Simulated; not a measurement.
The calculation's input:

```
crystal:
  lattice:
    - [4.386, 0.0, 0.0]
    - [-2.193, 3.798387421, 0.0]
    - [0.0, 0.0, 32.7176666667]
  atoms:
    - { symbol: Te, position: [0.0, 0.0, 0.2292339511] }
    - { symbol: Bi, position: [0.3333333333, 0.6666666667, 0.2823856632] }
    - { symbol: Te, position: [0.6666666667, 0.3333333333, 0.3446456043] }
    - { symbol: Bi, position: [0.0, 0.0, 0.4069055454] }
    - { symbol: Te, position: [0.3333333333, 0.6666666667, 0.4600572575] }
    - { symbol: Te, position: [0.6666666667, 0.3333333333, 0.5399427425] }
    - { symbol: Bi, position: [0.0, 0.0, 0.5930944546] }
    - { symbol: Te, position: [0.3333333333, 0.6666666667, 0.6553543957] }
    - { symbol: Bi, position: [0.6666666667, 0.3333333333, 0.7176143368] }
    - { symbol: Te, position: [0.0, 0.0, 0.7707660489] }
scf:
  occupations: { method: gaussian, width: 0.02 }
output:
  write_density: true
  write_potential: true
  elf: true
  volumetric_format: npy
kpoints:
  mp_grid: { grid: [12, 12, 1] }
efield:
  axis: 3
  dipole_correction: true
hamiltonian:
  xc: pbe
  pseudopotentials: { kind: paw_fr }
magnetization:
  noncollinear: true
  spin_orbit: true
```

Launched as:

```sh
dft run input.yaml --threads 4 --pin off --max-ram 11776MiB --backend cpu --events-out ev --progress --plain --runs-dir out
```

Level of theory: DFT PBE, spin-orbit coupling, plane waves, PAW.

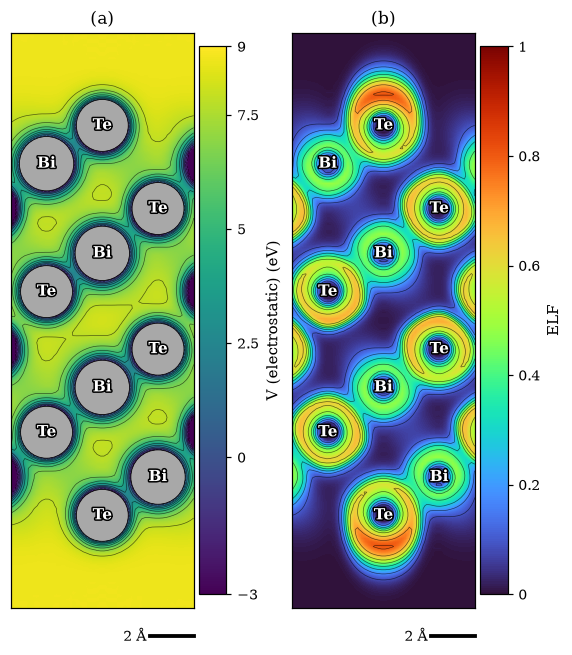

Bi$_{2}$Te$_{3}$ (slab). (a) electrostatic potential (local pseudopotential plus Hartree) felt by an electron; (b) electron localisation function on the (110) plane of the calculation cell, a cut from vacuum to vacuum. Grey discs cover the atomic cores in the potential map.

### What do the fields say about this system?

Atoms in the plane: Te and Bi.
Bi–Te (3.07 Å): the ELF peaks at about 0.65 in the valence shell of Te, 1.3 Å from its nucleus, and drops to about 0.35 between the two atoms.
Bi–Te (3.25 Å): the ELF peaks at about 0.65 in the valence shell of Te, 1.3 Å from its nucleus, and drops to about 0.30 between the two atoms.
The ELF also peaks beside Te, away from the bonds: lone-pair regions.
The features right at Bi lie inside the PAW spheres, where the map follows smoothed inner orbitals and isn't to be read closely.
Outside the cores the potential energy rises away from the atoms and is highest in the vacuum; its zero is arbitrary.

Time and hardware: the PBE single point with spin-orbit coupling behind this (10 atoms in its input) took 5 min of wall time on 4 threads of Intel Xeon Platinum 8259CL (Skylake/Cascade Lake), with a peak memory of 8.1 GiB. The host was shared, so the time is rough. The program was a development build.
